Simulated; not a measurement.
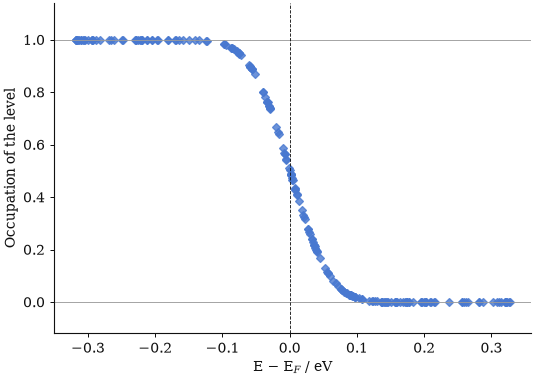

Occupations of the one-electron levels of the k mesh against their energy, from a run on LuSeF, space group R-3m (No. 166), 6 atoms in the cell, with the program.

Q: Which smearing scheme was used (Fermi-Dirac, Gaussian, Methfessel-Paxton or cold), and about what width?

A: Gaussian smearing with a width of 0.066 eV. The occupations stay between 0 and 1 and die off fast, as an error function; the slope at the Fermi level is 1/(√π × width).

The run behind this (6 atoms in its input) took 50 s of wall time on one thread of Intel Xeon 6975P-C (Granite Rapids). The host was shared, so the time is rough. The program was a development build.
